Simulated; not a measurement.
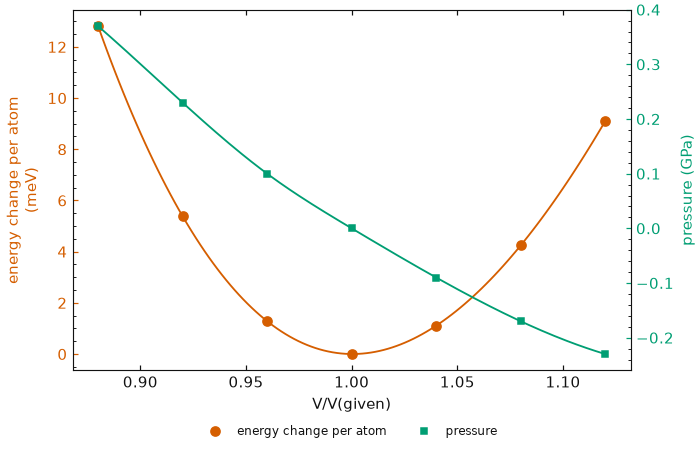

The picture above shows the energy change per atom and pressure against V/V(given) for Cs, space group Fm-3m (No. 225).

The given structure:
```
CELL_PARAMETERS angstrom
0.00000 3.63643 3.63643
3.63643 0.00000 3.63643
3.63643 3.63643 0.00000
ATOMIC_POSITIONS crystal
Cs 0.00000 0.00000 0.00000
```

How it was computed, with an electronic-structure code: plane-wave DFT, scalar-relativistic PAW made under PBE with cores redone for the functional, no dispersion; the given relaxed cell is scaled uniformly, energy at zero smearing counts from the unscaled cell, pressure at the given Fermi-Dirac smearing is positive in compression. Level: LDA, no spin polarisation.

| setting | value |
| --- | --- |
| wave cutoff | 420 eV |
| smearing width | 0.1 eV |
| k mesh | 9×9×9 |

V(given) is 96.17 Å³/atom.

What equilibrium volume and bulk modulus follow from the curve?

A third-order Birch–Murnaghan fit gives V0 = 96.21 Å³/atom, B0 = 2.48 GPa and B′ = 3.1.

How does the pressure vary with V/V(given)?

It falls from 0.37 GPa at V/V(given) 0.88 to −0.23 GPa at 1.12, and changes sign near 1.00.

Time and hardware: 7 timed runs behind this took 1.1 to 1.9 s of wall time each (median 1.2 s), on 2 threads (processor not recorded). The program was a development build.
